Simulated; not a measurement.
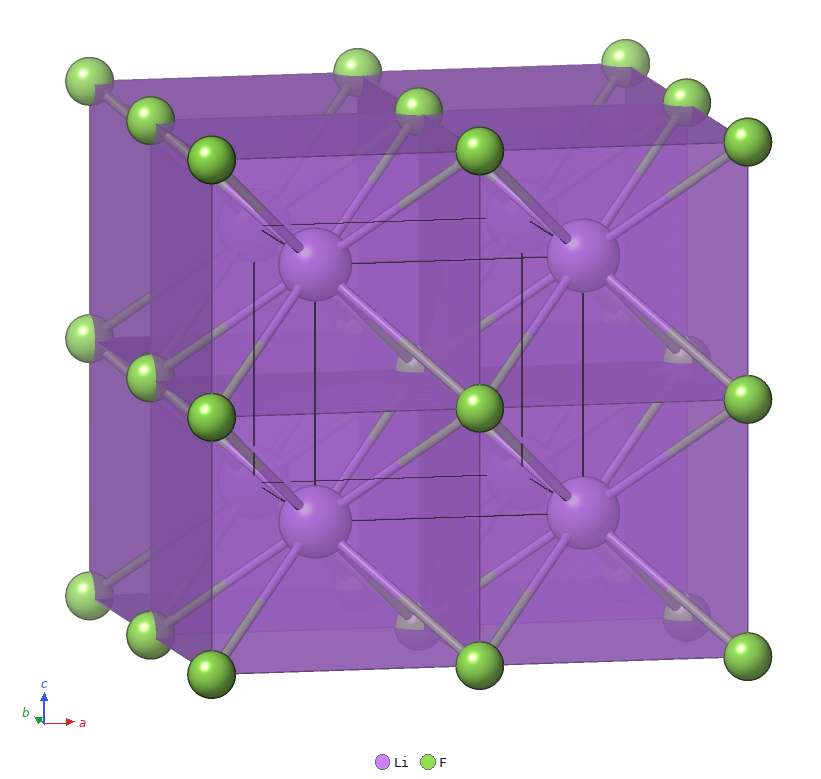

Crystal structure, polyhedral style, seen slightly off an axis. The frame is the conventional unit cell; atoms at its boundary are shown with their periodic copies. A few atoms beyond the faces are included.

LiF, space group P4/mmm (No. 123), a = 2.659 Å, b = 2.659 Å, c = 2.516 Å, α = 90.00°, β = 90.00°, γ = 90.00°. The structure comes from a structure type filled with these elements by a generator (whether the compound takes this form wasn't checked). The cell was then strained or its atoms displaced on purpose. It went into a calculation with the program.

This one geometry was computed with an electronic-structure code (DFT, plane waves, PAW) at three levels of theory: PBE, r2SCAN and HSE06. It was relaxed with r2SCAN and then strained.

### Which level gives the highest pressure at this volume, and what does that say about its equilibrium volume?

Highest: PBE (-3.3 GPa), which points to the largest equilibrium volume. Lowest, with the smallest volume: r2SCAN (-6.5 GPa). Levels within 0.5 GPa of each other can't be told apart.

### How does the band gap change with the level of theory?

PBE: a gap of 6.75 eV, indirect; r2SCAN: a gap of 7.68 eV, indirect; HSE06: a gap of 8.92 eV, indirect.

### Collect the results in a table.

| level | cutoff (eV) | k-mesh of the run's cell | gap (eV) | pressure (GPa) |
| --- | --- | --- | --- | --- |
| PBE | 420 | 10×10×10 | 6.75 | -3.3 |
| r2SCAN | 500 | 10×10×10 | 7.68 | -6.5 |
| HSE06 | 420 | 8×8×8 | 8.92 | -5.8 |

Gaps are taken on the k-mesh, the band path or extra points of each run.

Wall times with 2 atoms in the input: PBE single point, 2.1 s; r2SCAN single point, 2.9 s; HSE06 single point, 46 s. They ran on 4 threads (processor not recorded). Launch command: `dft run input.yaml --threads 4 --pin off --max-ram 3686MiB --backend cpu --events-out ev --progress --plain --runs-dir out`. The times give a sense of scale, and aren't a controlled comparison. The program was a development build.
